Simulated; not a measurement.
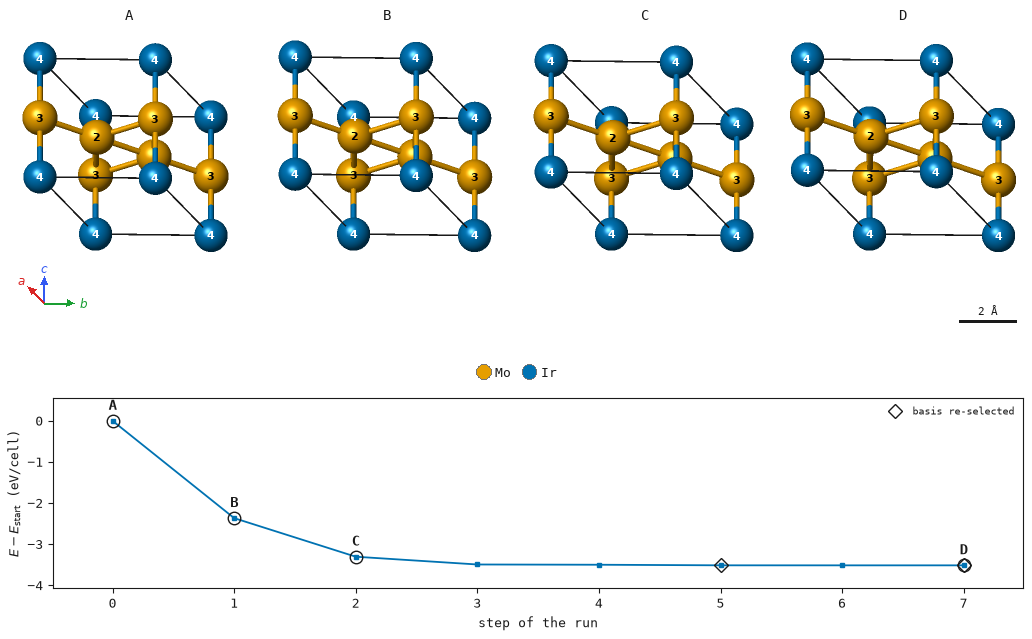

Frames of a relaxation of solid Mo3Ir (a generated structure, set up in P6/mmm) (coarse preliminary run), marked on the history of the run. Style: ball-and-stick. Shown: the cell of the calculation, from a free direction.

Level of theory: DFT PBE, scalar-relativistic, plane waves, PAW.

The input:
```yaml
crystal:
  lattice:
    - [4.06903489, 0.0, 0.0]
    - [-2.03451745, 3.52388759, 0.0]
    - [0.0, 0.0, 5.05647782]
  atoms:
    - { symbol: Mo, position: [0.33333333, 0.66666667, 0.5] }
    - { symbol: Mo, position: [0.66666667, 0.33333333, 0.5] }
    - { symbol: Mo, position: [0.0, 0.0, 0.5] }
    - { symbol: Ir, position: [0.0, 0.0, 0.0] }
basis:
  ecutwfc: 420
kpoints:
  mp_grid: { grid: [6, 6, 4] }
hamiltonian:
  xc: pbe
scf:
  occupations: { method: gaussian, width: 0.1 }
  lower_state_search: "off"
output:
  forces: true
  stress: true
  eigenvalues: true
relax:
  adjacent_minimum: "off"
  f_tol: 0.04
  max_steps: 70
  cell: { stress_tol: 0.4 }
```

Command:
```bash
dft run input.yaml --threads 1 --pin off --max-ram 2560MiB --backend cpu --events-out ev --progress --plain --runs-dir out
```

Question: Describe the path.

Answer: The atoms keep their places relative to the cell (all moves are under 0.005 Å). Cell: a = b 4.069 → 4.546 Å (+11.7 %), c 5.056 → 4.748 Å (−6.1 %). Volume +17.2 %. Near-neighbour distances that change, for instance: Mo1–Mo2 2.349 → 2.625 Å, Mo3–Ir4 2.528 → 2.374 Å. The space group stays P6/mmm (No. 191). Over 5 accepted moves (7 points after the start) the energy falls by 3.513 eV per cell of the calculation. All forces vanish by symmetry, so only the cell relaxes. Pressure: 44.86 GPa at the start and 0.02 GPa at the end. The SCF was repeated twice at an unchanged geometry on a basis and grid sized afresh for the cell, which shifted the energy by 14.1 meV per cell of the calculation at most. Cost: 18 s on 1 thread of Intel(R) Xeon(R) Platinum 8488C (Sapphire Rapids), on a shared host, peak memory 0.42 GiB. Energy changes below include the shifts from bases selected anew. From step 0 to 1: volume +8.8 %, energy −2.365 eV per cell of the calculation. From step 1 to 2: volume +1.8 %, energy −0.938 eV per cell of the calculation. From step 2 to 7: volume +5.8 %, energy −0.210 eV per cell of the calculation.

```csv
step,"E − E(0), meV/atom","pressure, GPa","volume, Å³/atom",note
0,0.00,44.86,18.126,
1,-591.30,17.85,19.721,
2,-825.85,10.09,20.073,
3,-873.09,1.35,21.033,
4,-874.62,0.25,21.164,
5,-878.15,0.62,21.164,"same geometry, new basis"
6,-878.32,0.02,21.247,
7,-878.34,0.02,21.247,"same geometry, new basis"
```
